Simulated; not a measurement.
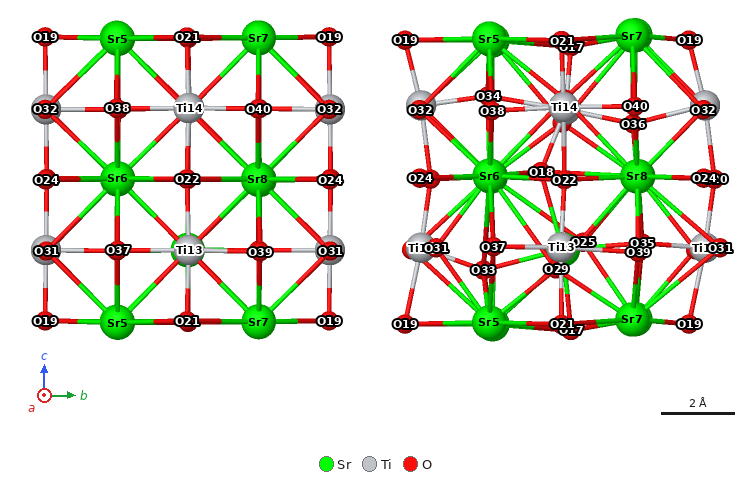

Two geometries of a defect cell of composition Sr$_{9}$Ti$_{7}$O$_{24}$ (cell charge −2), drawn at one scale. One is the start of a relaxation, the other its converged end. Style: ball-and-stick. Shown: the atoms within 5.8 Å of the atom that moves most (axes of the cell of the calculation (origin shifted)), along the a axis.

Method: DFT, PBEsol, PAW, plane waves. Settings: plane-wave cutoff 420 eV; k-point mesh 1 × 1 × 1; mesh shifted by (0.25, 0.25, 0.25); no spin polarisation; atoms relaxed in a fixed cell; force threshold 0.03 eV/Å; at most 80 steps.

Q: Which one is relaxed?

A: The right one is the relaxed one. The largest move is that of an O atom, 0.65 Å roughly along [1 −3 1]. By element the largest moves are O 0.65 Å, Sr 0.17 Å, Ti 0.12 Å. The cell stays as it was. Near-neighbour distances that change, for instance: O–Sr 2.790 → 3.434 Å, O–Sr 2.734 → 3.374 Å, O–Sr 2.761 → 3.383 Å, O–Sr 2.728 → 3.317 Å. Bond angles that change, for instance: Sr–O–Ti 178.0° → 141.9°, Sr–O–Ti 179.7° → 146.1°, Sr–O–Ti 178.6° → 145.1°. After 9 geometry steps the energy has fallen by 7.735 eV per cell of the calculation. The largest force component goes from 9.7 to 0.022 eV/Å. The run took 4.9 s on 1 × NVIDIA GB200 with 8 threads of Arm Neoverse-V2, peak memory 1.6 GiB.

Limits of the set-up: the periodic images lie only 7.8 Å apart, so the values are limited by the cell's size; the cell is charged, on a uniform background, and energies carry no finite-size correction.
